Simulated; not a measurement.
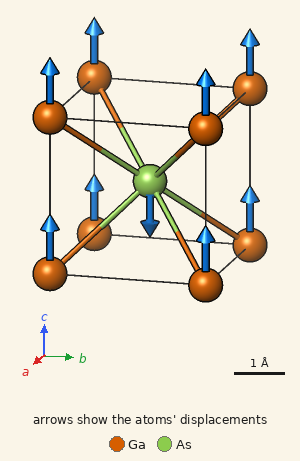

The lowest optical mode of solid GaAs (a generated structure) at a fixed volume, space group Pm-3m (No. 221), at the zone centre. Displacements are drawn as blue arrows; their common scale and sign are arbitrary. A ball-and-stick model of the cell of the calculation, seen slightly off an axis.

Method: DFT PBEsol, scalar-relativistic, plane waves, PAW. (plane-wave cutoff 420 eV; k-point mesh 14 × 14 × 14; occupations fermi dirac; smearing width 0.15 eV; no spin polarisation)

The frequencies depend somewhat on the k-mesh and the smearing.

> Is the structure stable against all modes at this point?

Yes: this softest mode has a real frequency, and so have all others here. That speaks for this wave vector alone: the rest of the zone isn't judged here. This is the T₁u mode (triply degenerate; one member of the set is drawn) at 105 cm⁻¹, the only optical level, infrared-active by symmetry. The Ga sublattice moves against the As sublattice, along c; the kinetic energy is shared as Ga 52 %, As 48 %. In this calculation the crystal has no gap, so free carriers would screen its infrared response.

Time and hardware: the PBEsol phonon run behind this took 53 s of wall time on one thread of Arm Neoverse V2, with a peak memory of 0.79 GiB. The command was `dft run input.yaml --threads 1 --pin off --max-ram 1228MiB --backend cpu --events-out ev --progress --plain --runs-dir out`. The host was shared, and the program was a development build.
